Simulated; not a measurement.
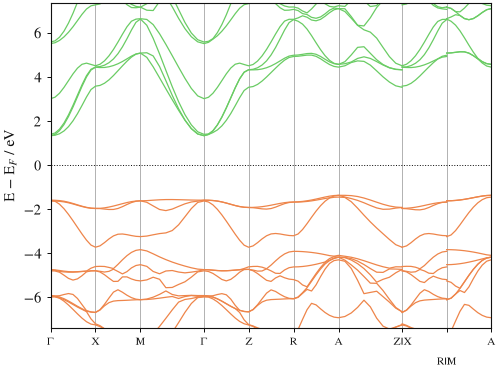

Band structure. Energies are counted from the Fermi level.

Question: What lattice type does the k path imply?

Answer: A primitive tetragonal lattice: the path Γ–X–M–Γ–Z–R–A–Z|X–R|M–A runs through the special points of its Brillouin zone.

Calculation on Si3N4, space group P-42m (No. 111), 7 atoms in the cell; a = 4.089 Å, c = 4.131 Å (tetragonal axes).

Computed with an electronic-structure code: PBE, built-in PAW, no spin polarisation, no spin-orbit coupling, 6×6×6 k mesh, 420 eV cutoff, Fermi-Dirac smearing of 0.05 eV.

Question: Read off the fundamental gap and say whether it is direct.

Answer: The bands leave a gap. The gap along this path is 2.71 eV and indirect, from the valence-band top at A to the conduction-band bottom at Γ; the smallest direct gap is 2.93 eV, at Γ.

Question: How much do the top valence band and the lowest conduction band disperse along the path?

Answer: The top valence band spans 0.6 eV and the lowest conduction band 3.8 eV.

The cell is under a strain of −1 % (biaxial). LDA, GGA and most meta-GGA functionals understate gaps. The cell is at 5 GPa in this functional. The cell was built by a generator and needn't be a form met in nature.

Timing: the PBE band structure behind this (7 atoms in its input) needed 4.6 s of wall time on 4 threads of Arm Neoverse V2, with a peak memory of 0.38 GiB. Command: `dft run input.yaml --threads 4 --pin off --max-ram 11264MiB --backend cpu --events-out ev --progress --plain --runs-dir out`. The host was shared with other jobs. The program was a development build.
